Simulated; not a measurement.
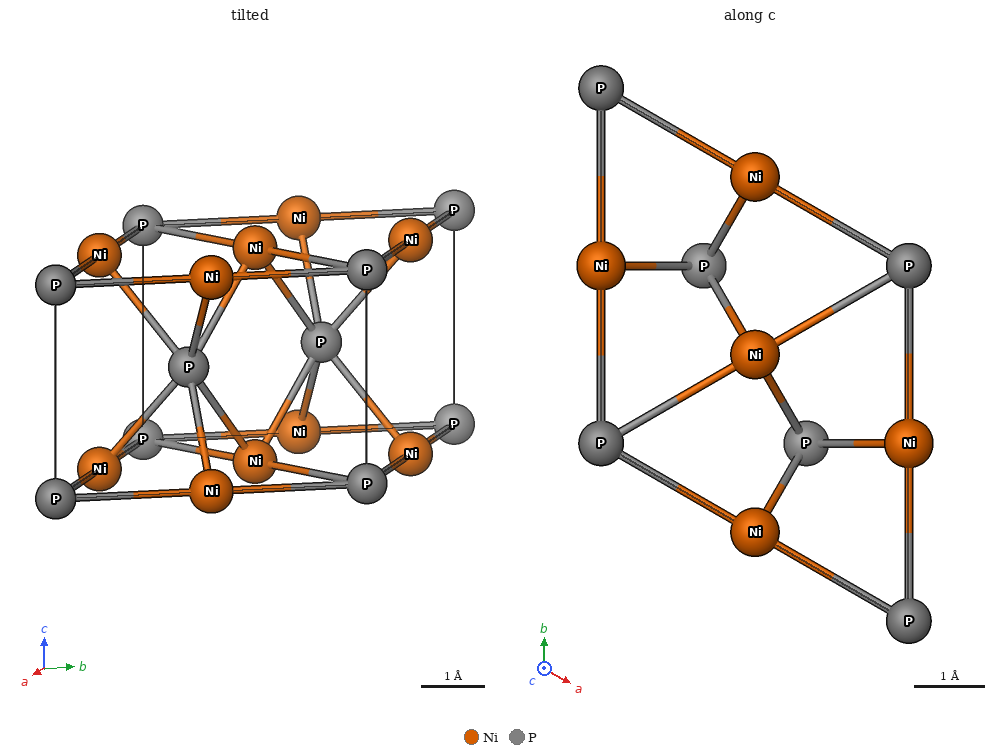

Shown here is a ball-and-stick view of the crystal, taken slightly off an axis and along the c axis. One conventional unit cell is framed, with atoms on its boundary repeated. Cell: a = 5.12 Å, b = 5.12 Å, c = 3.48 Å, α = 90.00°, β = 90.00°, γ = 120.00°.

Provenance: a structure type filled with these elements by a generator (whether the compound takes this form wasn't checked). Earlier steps of the study may have refined or changed the cell and positions. It went into a calculation with the program.

Characterise what is shown.

Chemical formula NiP. The atoms follow space group P6/mmm (No. 191); the Bravais lattice is primitive hexagonal. Atoms per cell: 6 (3 Ni, 3 P). The Ni atoms are each bonded to six P in a distorted octahedral arrangement at about 2.3 to 2.6 Å. P is coordinated by six Ni at about 2.3 to 2.6 Å. Some metal-metal contacts may not be counted. The bonds build a three-dimensional framework.

Method used: unnamed code, DFT PBE, scalar-relativistic, plane waves, PAW. It ran with E_cut = 420 eV, Brillouin-zone sampling on a 12×12×12 mesh, Gaussian smearing of 0.1 eV, no spin polarisation (a spin-restricted run, not always the ground state).

Is it conducting or gapped at this level?

No gap: in this calculation bands cross the Fermi level.

Give the Bader charge of each element.

Ni +0.20 e; P -0.24 to -0.18 e.

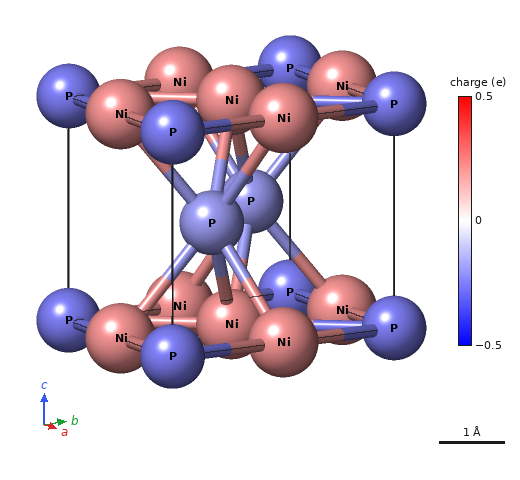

The atoms coloured by those charges. The run's cell of 6 atoms is drawn.

Do the forces and the stress vanish for this geometry?

Yes. All forces vanish to within 0.01 eV/Å. The pressure is 0.0 GPa, close to zero.

Cost: the PBE single point behind this (6 atoms in its input) needed 2.1 min (wall time) on one thread of Arm Neoverse V1, with a peak memory of 0.71 GiB. Launch command: `dft run input.yaml --threads 1 --pin off --max-ram 2560MiB --backend cpu --events-out ev --progress --plain --runs-dir out`. The host was shared with other jobs. The program was a development build.
